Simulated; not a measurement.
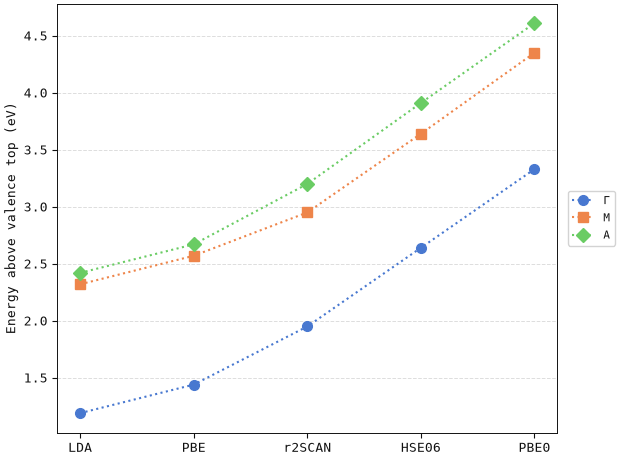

Lowest conduction level at each named k point, counted from the valence-band top at Γ, by several methods on one cell of ZnS, space group P6_3/mmc (No. 194), 4 atoms in the cell, relaxed with r2SCAN; a = 3.946 Å, c = 5.880 Å (hexagonal axes). All runs are without spin-orbit coupling and carry no moments.

Does HSE06 shift these levels rigidly from PBE?

The shifts are +1.20 eV at Γ, +1.07 eV at M and +1.24 eV at A, and at points that aren't plotted +1.08 eV (L), +0.98 eV (K) and +1.08 eV (H): over the named points that both runs hold, a spread of 0.26 eV on a mean of 1.11 eV, so one shift describes them only roughly.

How do the methods rank at Γ?

From low to high: LDA 1.19, PBE 1.44, r2SCAN 1.95, HSE06 2.64, PBE0 3.33 eV.

Do the methods agree on which of these conduction levels is lowest?

Yes: all put it at Γ.

| method | program | Γ (eV) | M (eV) | A (eV) |
| --- | --- | --- | --- | --- |
| LDA | unnamed code | 1.19 | 2.32 | 2.42 |
| PBE | unnamed code | 1.44 | 2.57 | 2.67 |
| r2SCAN | unnamed code | 1.95 | 2.95 | 3.20 |
| HSE06 | unnamed code | 2.64 | 3.64 | 3.91 |
| PBE0 | unnamed code | 3.33 | 4.35 | 4.61 |

Settings. LDA: built-in PAW set, 12×12×4 k mesh, 420 eV cutoff, fixed occupations. PBE: built-in PAW set, 12×12×4 k mesh, 420 eV cutoff, Fermi-Dirac smearing of 0.02 eV. r2SCAN: built-in PAW set, 12×12×4 k mesh, 500 eV cutoff, fixed occupations. HSE06: built-in PAW set, 6×6×4 k mesh, 420 eV cutoff, fixed occupations. PBE0: built-in PAW set, 6×6×4 k mesh, 420 eV cutoff, fixed occupations.

These are five of the 8 methods that were run on this cell. The usual form of ZnS is wurtzite or zincblende. LDA, r2SCAN, HSE06 and PBE0: the PAW data sets were made with another functional. LDA, GGA and most meta-GGA functionals understate gaps. HSE06 and PBE0: the k mesh is thin for exact exchange.

Wall time of the runs with 4 atoms in the input: LDA single point, 8.2 s; PBE band structure, 13 s; r2SCAN single point, 24 s; PBE0 single point, 6.9 min; HSE06 single point, 8.6 min. They ran on 2 threads of Intel Xeon at 2.5 GHz (Skylake/Cascade Lake). Launch command: `dft run input.yaml --threads 2 --pin off --max-ram 2211MiB --backend cpu --events-out ev --progress --plain --runs-dir out`. Each time covers all that its run computed. The hosts were shared, so the times are rough. The program was a development build.
